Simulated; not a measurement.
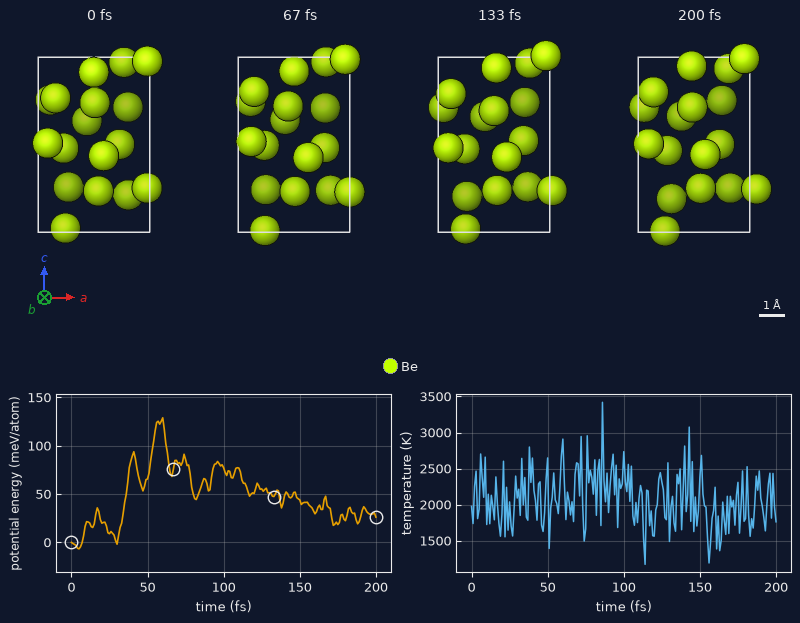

A Born-Oppenheimer molecular dynamics run of Be with an interstitial Be (17 atoms in the cell), 200 fs long. It starts from the last geometry of an earlier run, with fresh velocities. Frames and the history of the run. The picture is a spheres-only view of the simulation cell, seen along the b axis.

Level of theory: DFT PBEsol, scalar-relativistic, plane waves, PAW. Run with plane-wave cutoff 420 eV; k-point mesh 3 × 3 × 2; Fermi-Dirac smearing 0.1 eV; low-accuracy preset; Langevin thermostat (NVT); set temperature 2100 K; time step 1 fs; friction 1 per fs.

Q: What do the frames and curves show?

A: Root-mean-square distances from the starting positions over the second half, with the common drift of all atoms taken out: Be 0.31 Å. Against the typical shortest distance between atoms in the first frame, about 1.9 Å these are large excursions, but over 200 fs one can't yet tell strong vibration from the start of diffusion. Over the second half the temperature averages 2004 K (spread ±363 K). The potential energy still changes at the end, so equilibrium isn't shown. The potential energy in the second half lies on average 44.1 meV per atom above the first frame. The friction is so strong that the slow modes are overdamped, and the motion no longer resembles free dynamics.

Limits of the set-up: the k-point mesh may be coarse for a cell with partly filled bands; the program's low-accuracy preset was used; the periodic images lie only 4.0 Å apart, so the values are limited by the cell's size.

Cost: 4.2 min on 1 thread of Intel(R) Xeon(R) 6975P-C (Granite Rapids), on a shared host, peak memory 0.39 GiB.
